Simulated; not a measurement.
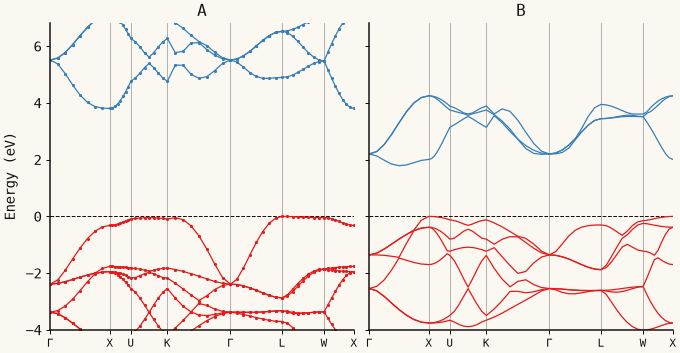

Band structures of two compounds with space group Fm-3m and 3 atoms in the cell that differ in one element, each in its own cell. Zero is the valence-band top, or the Fermi level for a metal. Computed with an electronic-structure code: DFT, PBE, all-electron LAPW, scalar-relativistic, no spin polarisation.

Which panel is which compound? They are GeF₂ and GeBr₂.

Answer. A is GeF₂; B is GeBr₂. Gaps along the path: GeF₂ 3.81 eV (indirect), at 14.2 Å³ per atom; GeBr₂ 1.79 eV (indirect), at 28.6 Å³ per atom. Going from F to the heavier Br narrows the gap by 2.02 eV.

Of two timed runs behind this (inputs of 3 atoms), the shorter took 21 s of wall time and the longer 29 s, on one thread (processor not recorded). The program was a development build.
